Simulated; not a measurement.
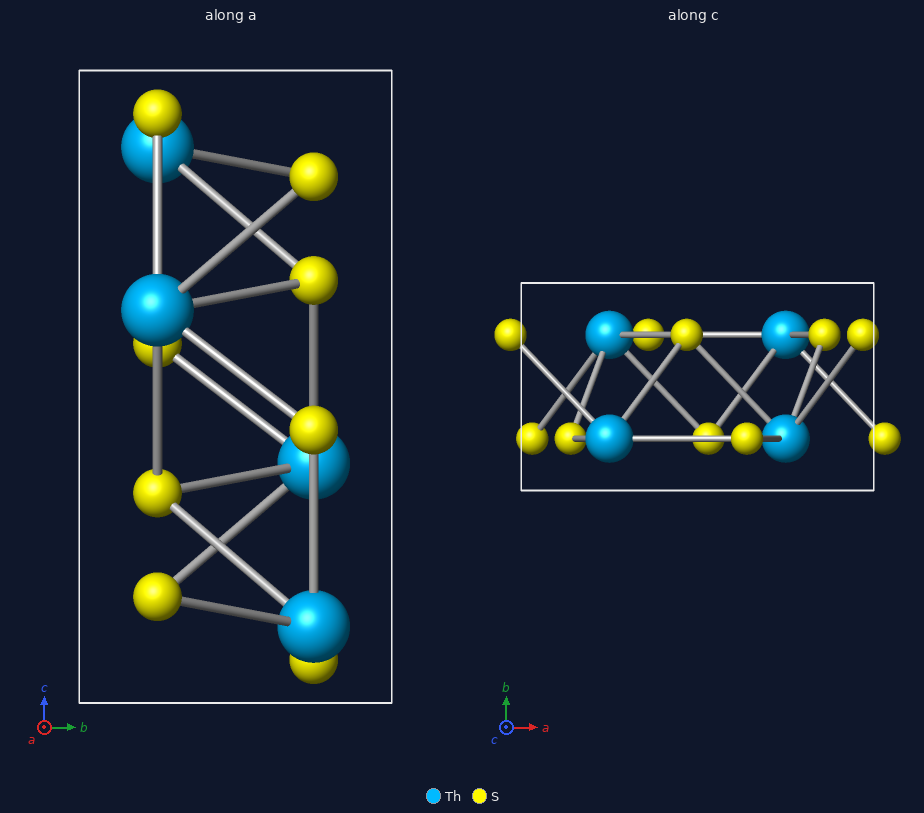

Drawn in the ball-and-stick manner and seen along the a axis and along the c axis. Lines trace the edges of the conventional unit cell.

ThS2, space group Pnma (No. 62), a = 7.14 Å, b = 4.21 Å, c = 8.51 Å, α = 90.00°, β = 90.00°, γ = 90.00°.

Level of theory: DFT PBE, scalar-relativistic, plane waves, PAW. Settings were wavefunction cutoff 420 eV, 4×6×4 k-mesh, Gaussian smearing of 0.05 eV, no spin polarisation.

Question: Does it come out as a metal, or with a gap?

Answer: A semiconductor at this level, with a gap of 0.79 eV on the k-mesh (the true edges may lie between mesh points, so the gap can be somewhat smaller).

Origin of the cell: a structure type known for this compound. It was relaxed at fixed volume with the program, DFT PBE, scalar-relativistic, plane waves, PAW.

At this level of theory the cell isn't at rest (compressed, at 6 GPa), so its distances can differ from those at equilibrium, the more so the softer the solid.

The PBE fixed-volume relaxation behind this (12 atoms in its input) needed 23 s on 8 threads (processor not recorded). The program was a development build.
